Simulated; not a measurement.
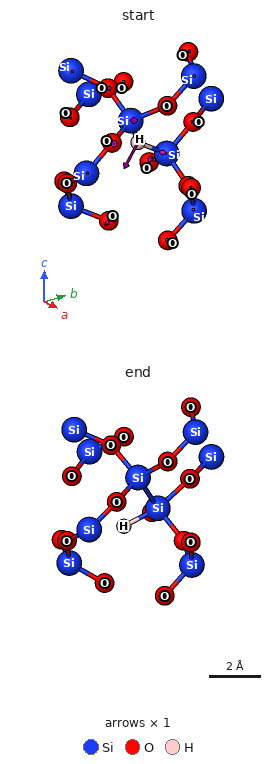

The structure of a defect cell of composition Si$_{24}$O$_{47}$H (cell charge −1) before (top) and after (bottom) a relaxation, at one scale. The purple arrows give the displacements, at their true length.

A ball-and-stick model of the atoms within 4.2 Å of the atom that moves most (axes of the cell of the calculation, reduced to other axes (origin shifted)), seen slightly off an axis. Lengths and directions refer to the drawn axes.

The calculation used DFT, PBEsol, PAW, plane waves. Set-up: plane-wave cutoff 420 eV; k-point mesh 1 × 1 × 1; mesh shifted by (0.25, 0.25, 0.25); no spin polarisation; atoms relaxed in a fixed cell; force threshold 0.03 eV/Å; at most 80 steps.

> Summarise the run.

After 25 geometry steps the energy has fallen by 3.977 eV per cell of the calculation. The largest force component goes from 4.2 to 0.021 eV/Å. The H atom moves most: 1.43 Å roughly along [−2 −1 −2]. By element the largest moves are H 1.43 Å, O 0.43 Å, Si 0.41 Å. The lattice vectors keep their values. Near-neighbour distances that change, for instance: H–Si 1.608 → 2.703 Å, Si–Si 3.091 → 2.466 Å, O–Si 1.545 → 1.722 Å, O–Si 1.636 → 1.752 Å. New near contacts form: Si–Si (3.09 → 2.47 Å). Near contacts open: H–Si (1.61 → 2.70 Å). Among the angles between lasting bonds that change: O–Si–H 107.7° → 165.1°, O–Si–O 111.9° → 89.6°, O–Si–H 109.0° → 87.6°.

Limits of the set-up: the cell is charged, on a uniform background, and energies carry no finite-size correction.

Time and hardware: a run of the PBEsol relaxation behind this (72 atoms in its input) took 15 s of wall time on one NVIDIA GB200 GPU, with 8 threads of Arm Neoverse V2. Launch command: `dft run in.yaml --threads 8 --pin off --max-ram 118750MiB --runs-dir r --events-out ev --progress --plain --backend cuda --devices 0, --max-vram 170GiB`. The host was shared, and the program was a development build.
